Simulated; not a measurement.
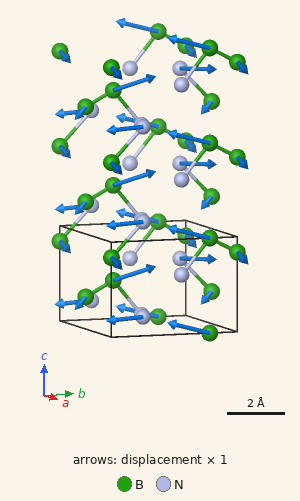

This is a relaxation of solid BN (built on the random type) (coarse preliminary run). The starting structure is drawn; blue arrows show the displacements (the part carried along by the change of the cell is left out), at their true length.

The picture is a ball-and-stick view of the cell of the calculation, repeated 1 × 1 × 3 with one cell outlined, seen slightly off an axis.

Case: random cell with space group Pmn2_1 (No. 31).

The calculation used DFT PBE, scalar-relativistic, plane waves, PAW. (plane-wave cutoff 420 eV; k-point mesh 4 × 4 × 6; occupations gaussian; smearing width 0.1 eV; no spin polarisation; cell and atoms relaxed; force threshold 0.04 eV/Å; at most 70 steps)

Q: Describe the change and its energy.

A: The largest moves relative to the cell, 1.67 Å, are those of B atoms. By element the largest moves are B 1.67 Å, N 1.39 Å. The drawn cell changes as follows: a 5.259 → 7.082 Å (+34.7 %), b 4.716 → 7.206 Å (+52.8 %), c 3.364 → 2.625 Å (−22.0 %); the volume changes by +60.5 %. Some distances before and after: B–B 1.168 → 3.833 Å, B–N 2.449 → 1.312 Å, B–N 2.355 → 1.312 Å, B–N 1.694 → 1.312 Å. New near contacts form: B–N (2.36 → 1.31 Å), B–N (2.45 → 1.31 Å). Near contacts open: B–B (1.17 → 3.83 Å). The space group (tolerance 0.01 Å) goes from Pmn2_1 (No. 31) to Cmcm (No. 63). Over 26 accepted moves (31 points after the start) the energy falls by 4229 meV per atom. Largest force component: 29 eV/Å at the start, 0.0042 eV/Å at the end. Pressure: 16.34 GPa at the start and 0.10 GPa at the end. The line search rejected the trial step at point 25 of the run, counted from 0. The SCF was repeated 4 times at an unchanged geometry on a basis and grid sized afresh for the cell, which shifted the energy by 53.3 meV per atom at most. Cost: 5 min on 1 thread of Arm Neoverse V1 (shared host), peak memory 0.39 GiB.
